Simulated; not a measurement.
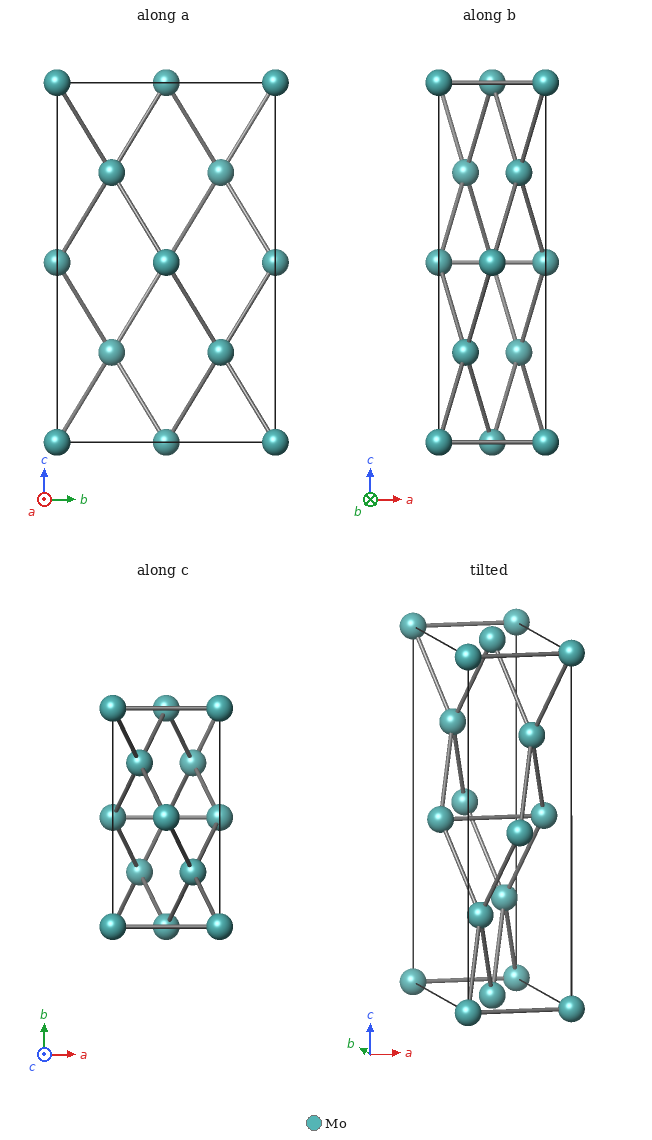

A ball-and-stick rendering, viewed along the a axis, along the b axis, along the c axis and slightly off an axis. Thin lines show the conventional unit cell, with boundary atoms drawn in all their periodic places.

Lattice parameters: a = 2.7551 Å, b = 5.6339 Å, c = 9.2801 Å, α = 90.000°, β = 90.000°, γ = 90.000°.

From the views, write a CIF in P1 with every atom of the cell.

```cif
data_structure
_symmetry_space_group_name_H-M 'P 1'
_symmetry_Int_Tables_number 1
_cell_length_a 2.7551
_cell_length_b 5.6339
_cell_length_c 9.2801
_cell_angle_alpha 90.000
_cell_angle_beta 90.000
_cell_angle_gamma 90.000
_cell_volume 144.05
loop_
_atom_site_label
_atom_site_type_symbol
_atom_site_fract_x
_atom_site_fract_y
_atom_site_fract_z
_atom_site_occupancy
Mo1 Mo 0.2500 0.2500 0.2500 1
Mo2 Mo 0.5000 0.0000 0.5000 1
Mo3 Mo 0.2500 0.7500 0.7500 1
Mo4 Mo 0.5000 0.5000 0.0000 1
Mo5 Mo 0.7500 0.2500 0.7500 1
Mo6 Mo 0.0000 0.0000 0.0000 1
Mo7 Mo 0.7500 0.7500 0.2500 1
Mo8 Mo 0.0000 0.5000 0.5000 1
```

Provenance: a structure type filled with this element by a generator (whether the element takes this form wasn't checked). Earlier steps of the study may have refined or changed the cell and positions. The program was used for an electronic-structure calculation on it.

At this level of theory the cell isn't at rest (stretched, at -22 GPa), so its distances can differ from those at equilibrium, the more so the softer the solid.

Time and hardware: the PBE equation of state behind this (2 atoms in its input) took 39 s of wall time on one thread of Intel Xeon Platinum 8259CL (Skylake/Cascade Lake). Command: `dft run input.yaml --threads 1 --pin off --max-ram 3584MiB --backend cpu --events-out ev --progress --plain --runs-dir out`. The host was shared, so the time is rough. The program was a development build.
